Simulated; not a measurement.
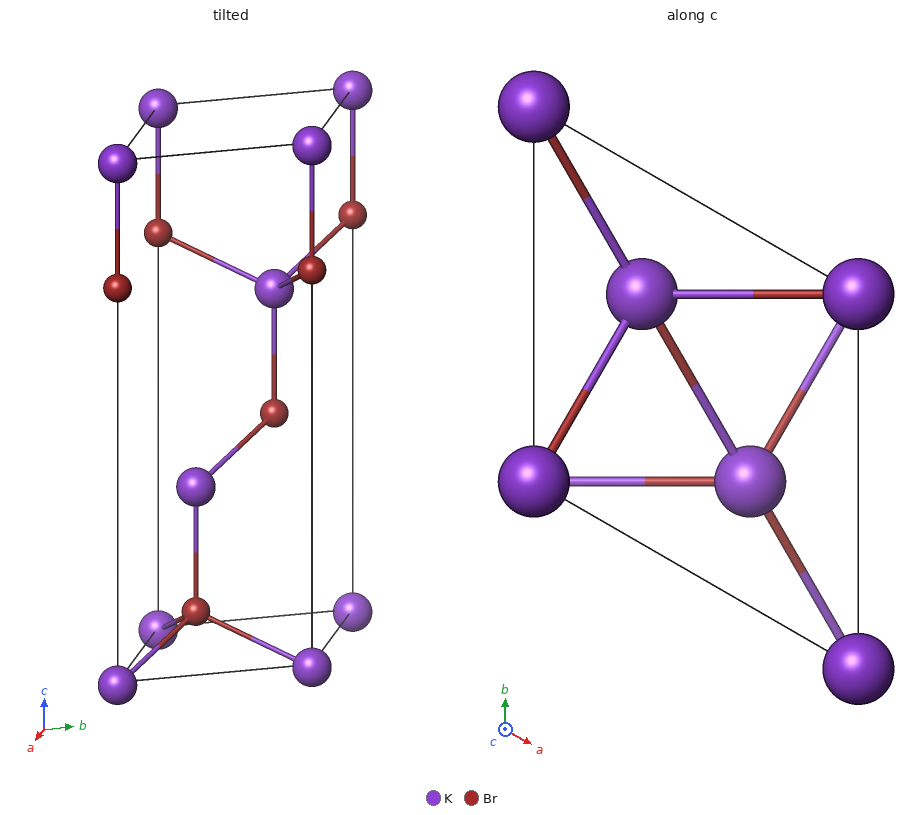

A ball-and-stick rendering, viewed slightly off an axis and along the c axis. The wireframe shows the conventional unit cell.

KBr, space group R3m (No. 160), a = 5.036 Å, b = 5.036 Å, c = 13.322 Å, α = 90.00°, β = 90.00°, γ = 120.00°. The structure was taken from a structure type filled with these elements by a generator (whether the compound takes this form wasn't checked). The cell was then strained or its atoms displaced on purpose. The program was used for an electronic-structure calculation on it.

This one geometry was computed with an electronic-structure code (DFT, plane waves, PAW) at three levels of theory: r2SCAN, HSE06 and PBE. It was relaxed with r2SCAN and then strained.

How does the band gap change with the level of theory?

PBE: a gap of 4.24 eV, indirect; r2SCAN: a gap of 4.79 eV, indirect; HSE06: a gap of 5.35 eV, indirect.

Collect the results in a table.

| level | cutoff (eV) | k-mesh of the run's cell | gap (eV) | pressure (GPa) |
| --- | --- | --- | --- | --- |
| r2SCAN | 500 | 6×6×6 | 4.79 | 0.2 |
| HSE06 | 420 | 4×4×4 | 5.35 | 0.4 |
| PBE | 420 | 6×6×6 | 4.24 | 0.5 |

Gaps are taken on the k-mesh, the band path or extra points of each run.

Wall-clock times with 2 atoms in the input: PBE single point, 1.6 s; r2SCAN single point, 4.4 s; HSE06 single point, 26 s. They ran on 4 threads (processor not recorded). Launch command: `dft run input.yaml --threads 4 --pin off --max-ram 3686MiB --backend cpu --events-out ev --progress --plain --runs-dir out`. Each time covers all that its run computed. The program was a development build.
